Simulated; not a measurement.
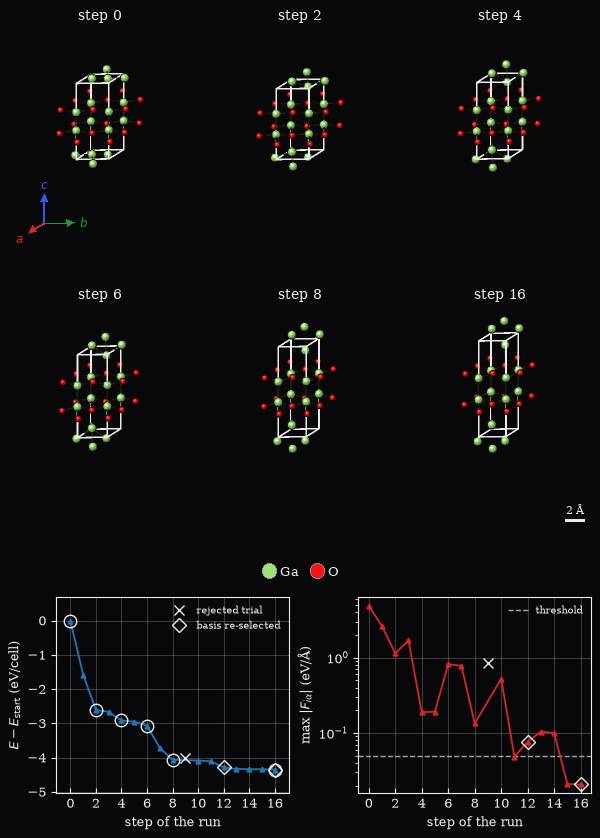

Frames of a relaxation of solid Ga₂O (a generated structure, set up in P-3m1) (coarse preliminary run), marked on the history of the run. The picture is a ball-and-stick view of the cell of the calculation, seen from a free direction.

Theory: DFT PBEsol, scalar-relativistic, plane waves, PAW.

The input:
```yaml
crystal:
  lattice:
    - [3.6270494248, 0.0, 0.0]
    - [-1.8135247124, 3.1411169427, 0.0]
    - [0.0, 0.0, 8.8843145299]
  atoms:
    - { symbol: Ga, position: [0.0, 0.0, 0.38] }
    - { symbol: Ga, position: [0.0, 0.0, 0.62] }
    - { symbol: Ga, position: [0.6666666667, 0.3333333333, 0.023] }
    - { symbol: Ga, position: [0.3333333333, 0.6666666667, 0.977] }
    - { symbol: O, position: [0.6666666667, 0.3333333333, 0.306] }
    - { symbol: O, position: [0.3333333333, 0.6666666667, 0.694] }
basis:
  ecutwfc: 420
kpoints:
  mp_grid: { grid: [6, 6, 2] }
hamiltonian:
  xc: pbesol
scf:
  occupations: { method: gaussian, width: 0.1 }
output:
  forces: true
  stress: true
  eigenvalues: true
relax:
  adjacent_minimum: "off"
  f_tol: 0.05
  max_steps: 80
  cell: { stress_tol: 0.5 }
```

Launched with:
```bash
dft run input.yaml --threads 2 --pin off --max-ram 7168MiB --backend cpu --events-out ev --progress --plain --runs-dir out
```

Q: Describe the path.

A: The energy falls by 4.347 eV per cell of the calculation in 13 accepted moves (16 points after the start). Largest force component: 4.9 eV/Å at the start, 0.021 eV/Å at the end. Pressure: 4.65 GPa at the start and 0.11 GPa at the end. The line search rejected the trial step at point 9 of the run, counted from 0. At 2 points the geometry stayed and the basis and grid were re-selected for the new cell (energy shift of 0.178 eV per cell of the calculation at most each time). The largest moves relative to the cell, 0.86 Å, are those of Ga3 and Ga4. Ga3 goes along +c. Largest moves by element: Ga 0.86 Å, O 0.08 Å. Cell: a = b 3.627 → 3.044 Å (−16.1 %), c 8.884 → 11.216 Å (+26.2 %). Volume −11.1 %. Some distances before and after: Ga3–Ga4 2.134 → 2.837 Å, Ga1–Ga2 2.132 → 2.513 Å, Ga1–O5 2.195 → 1.949 Å, Ga3–O5 2.514 → 2.395 Å. Near contacts open: Ga3–Ga4 (2.13 → 2.84 Å). Among the angles between lasting bonds that change: O6–Ga2–O6 111.4° → 102.7°, Ga2–O6–Ga2 111.4° → 102.7°, Ga1–Ga2–O6 107.4° → 115.6°. The space group stays P-3m1 (No. 164). Energy changes below include the shifts from bases selected anew. From step 0 to 2: Ga atoms move most (0.30 Å), volume −5.7 %, energy −2.609 eV per cell of the calculation. From step 2 to 4: Ga atoms move most (0.17 Å), volume −0.7 %, energy −0.307 eV per cell of the calculation. From step 4 to 6: Ga atoms move most (0.11 Å), volume −2.4 %, energy −0.151 eV per cell of the calculation. From step 6 to 8: Ga atoms move most (0.25 Å), volume −4.7 %, energy −0.997 eV per cell of the calculation. From step 8 to 16: Ga atoms move most (0.04 Å), volume +2.0 %, energy −0.283 eV per cell of the calculation.

| step | E − E(0), meV/atom | largest force component, eV/Å | pressure, GPa | volume, Å³/atom | note |
| --- | --- | --- | --- | --- | --- |
| 0 | 0.00 | 4.8980 | 4.65 | 16.870 |  |
| 1 | -262.51 | 2.6110 | 1.65 | 16.370 |  |
| 2 | -434.83 | 1.1453 | 2.37 | 15.916 |  |
| 3 | -444.41 | 1.6903 | 3.59 | 15.866 |  |
| 4 | -485.97 | 0.1884 | 0.62 | 15.807 |  |
| 5 | -491.64 | 0.1916 | -0.51 | 15.844 |  |
| 6 | -511.20 | 0.8212 | -0.79 | 15.433 |  |
| 7 | -619.70 | 0.7771 | 1.58 | 14.855 |  |
| 8 | -677.29 | 0.1338 | 1.47 | 14.705 |  |
| 9 | -668.34 | 0.8435 | -1.09 | 14.313 | rejected |
| 10 | -680.79 | 0.5220 | -0.53 | 14.829 |  |
| 11 | -684.43 | 0.0485 | -0.06 | 14.645 |  |
| 12 | -714.18 | 0.0766 | 2.04 | 14.645 | same geometry, new basis |
| 13 | -721.69 | 0.1043 | 0.77 | 14.800 |  |
| 14 | -722.87 | 0.0993 | -0.07 | 15.038 |  |
| 15 | -723.29 | 0.0210 | 0.00 | 15.001 |  |
| 16 | -724.44 | 0.0208 | 0.11 | 15.001 | same geometry, new basis |

Limits of the set-up: without a dispersion correction the spacing of layers or molecules that only dispersion holds together is unreliable.

Run time: a run of the PBEsol cell relaxation behind this (6 atoms in its input) needed 18 s of wall time on 2 threads of Intel Xeon 6975P-C (Granite Rapids), with a peak memory of 0.47 GiB. The host was shared with other jobs. The program was a development build.
